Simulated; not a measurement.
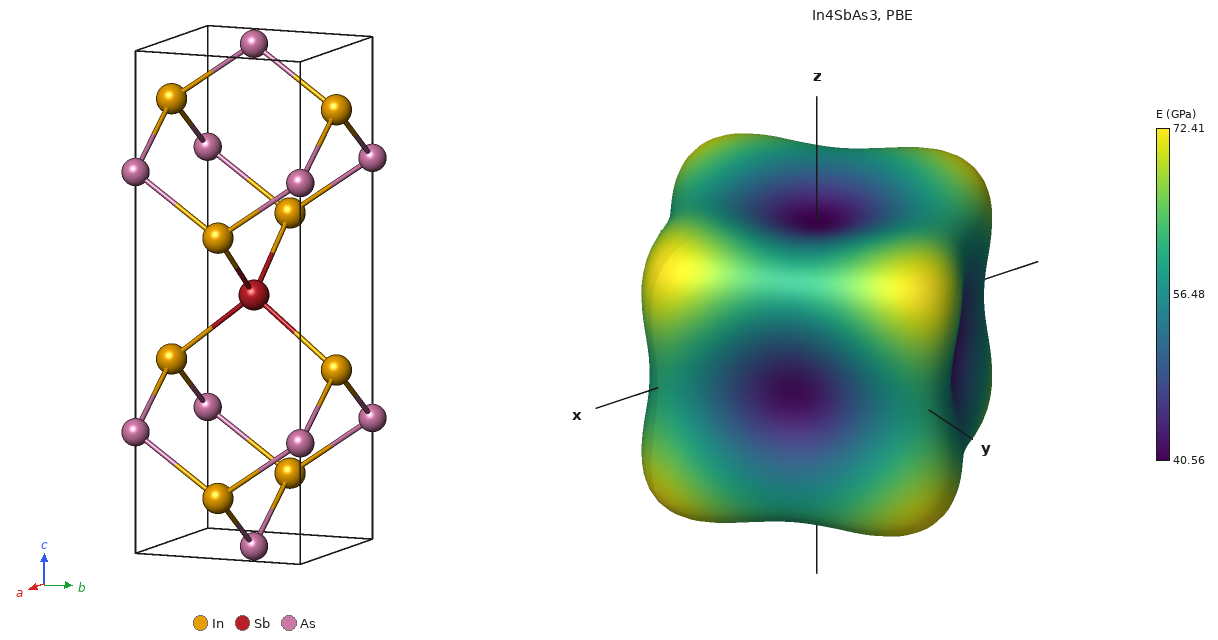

The picture above shows the Young's modulus as a surface whose radius and colour give its value in each direction for In₄SbAs₃, space group P-4m2 (No. 115) (cell built by us, not taken from a database). The cell is drawn beside the plot.

The given structure:
```xyz
8
Lattice="4.4565 0.0000 0.0000 0.0000 4.4565 0.0000 0.0000 0.0000 12.5983" Properties=species:S:1:pos:R:3 pbc="T T T"
In    2.2283    0.0000   11.0823
In    0.0000    2.2283    1.5160
In    2.2283    0.0000    4.5576
In    0.0000    2.2283    8.0407
Sb    2.2283    2.2283    6.2991
As    0.0000    0.0000    3.0373
As    0.0000    0.0000    9.5610
As    2.2283    2.2283    0.0000
```

Method: elastic stress-strain coefficients at zero temperature from small strains of the given cell, Voigt order xx yy zz yz xz xy, Cartesian axes of the cell vectors; plane waves with PAW datasets, Γ-centred k mesh. Level: PBE, no spin polarisation.

- wave cutoff: 420 eV
- k mesh: 8×8×4
- occupations: Fermi–Dirac
- smearing width: 0.15 eV
- ions: relaxed
- strain amplitude: 0.005

Question: How anisotropic is Young's modulus?

Answer: Over all directions E runs from 41 to 72 GPa, a ratio of 1.79.

Question: What is E along the Cartesian axes and along their diagonal?

Answer: E is 61 GPa along x, 61 GPa along y and 41 GPa along z, and 58 GPa along the body diagonal x + y + z.

Note: metal sensitive to the k mesh.

The PBE elastic-constant run behind this (8 atoms in its input) took 26 min (wall time) on 4 threads of Arm Neoverse V1, with a peak memory of 2 GiB. Command: `dft run input.yaml --threads 4 --pin off --max-ram 8192MiB --backend cpu --events-out ev --progress --plain --runs-dir out`. The host was shared, so the time is rough. The program was a development build.
